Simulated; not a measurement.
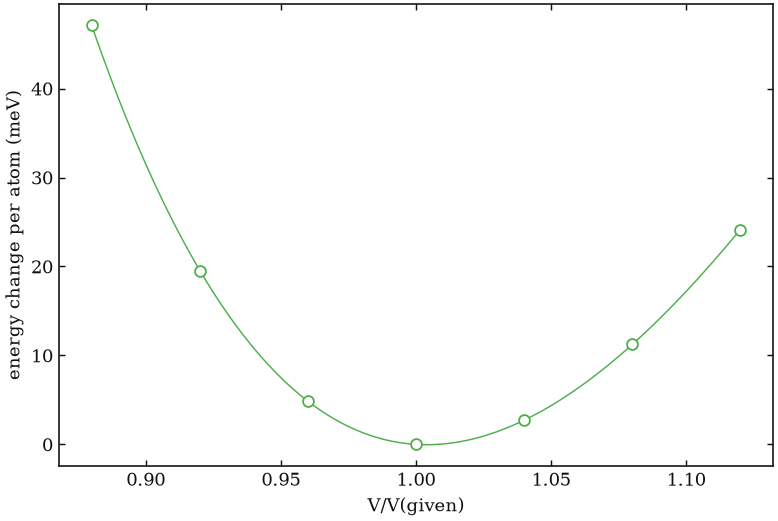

The figure shows the energy change per atom against V/V(given).

Method: plane-wave DFT, scalar-relativistic PAW made under PBE with cores redone for the functional, no dispersion; the given relaxed cell is scaled uniformly, energy at zero smearing counts from the unscaled cell, pressure at the given Fermi-Dirac smearing is positive in compression. Level: PBEsol, no spin polarisation.

For which of these solids was it computed?
A. Ta, Fd-3m (No. 227), 27.1 Å³/atom
B. Cd, Fd-3m (No. 227), 33.4 Å³/atom
C. Pb, P6_3/mmc (No. 194), 29.8 Å³/atom

Answer. B, Cd: energy change per atom from 0.00 meV to 47.10 meV, V0 33.54 Å³/atom, B0 22 GPa. The others give: Ta, energy change per atom from 0 meV to 108 meV, V0 27.03 Å³/atom, B0 75.6 GPa; Pb, energy change per atom from 0.00 meV to 80.66 meV, V0 29.8 Å³/atom, B0 47.7 GPa.

Time and hardware: 21 timed runs behind this (PBEsol equation of state; inputs of 2 atoms) took 0.93 to 6 s of wall time each (median 1.7 s), on 2 threads (processor not recorded). The program was a development build.
